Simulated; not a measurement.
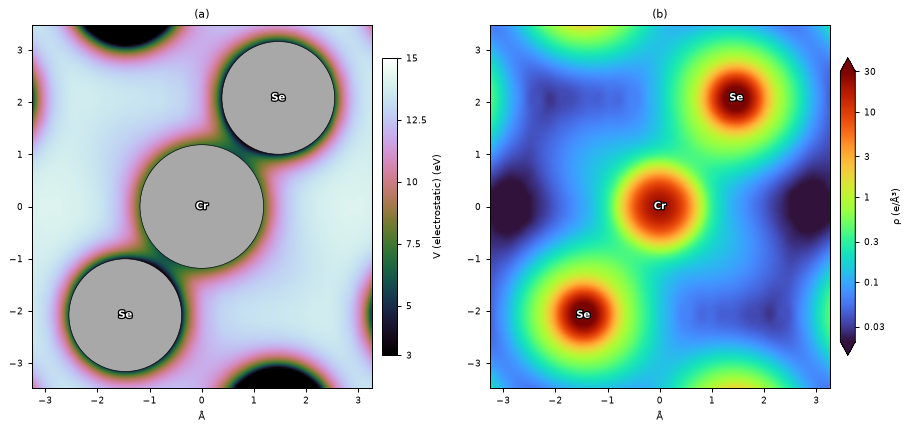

*CrSe2. (a) electrostatic potential (local pseudopotential plus Hartree) felt by an electron; (b) valence pseudo-density on the (110) plane of the conventional cell. Grey discs cover the atomic cores in the potential map.*

Space group P-3m1; a generated structure, not necessarily the stable one; built by placing these elements on a known structure type; not relaxed (largest force 0.5 eV/Å); computed pressure about −4 GPa in this cell; spin-polarised.

All numbers below come from Kohn-Sham DFT of a periodic cell, PBE, built-in PAW.

Core electrons are frozen (PAW), and the valence fields are smoothed inside the atomic spheres.

Q: What does the map show?

A: The plane passes through Cr and Se nuclei. Cr–Se (2.55 Å): ρ is about 0.42 e/Å³ halfway. Between the atoms the lowest density in this plane is 0.01 e/Å³. Outside the cores the potential energy rises away from the atoms and is highest about 2.4 Å from the nearest atoms; its zero is arbitrary.

Q: Does the calculation give a band gap?

A: It is metallic or semimetallic at this level of theory: no gap opens; semilocal functionals without U, or without the true magnetic order, often close the gap of such compounds.

The PBE single point behind this (3 atoms in its input) took 7.6 s of wall time on 2 threads of Arm Neoverse V2, with a peak memory of 0.46 GiB. The command was `dft run input.yaml --threads 2 --pin off --max-ram 5120MiB --backend cpu --events-out ev --progress --plain --runs-dir out`. The host was shared, so the time is rough. The program was a development build.
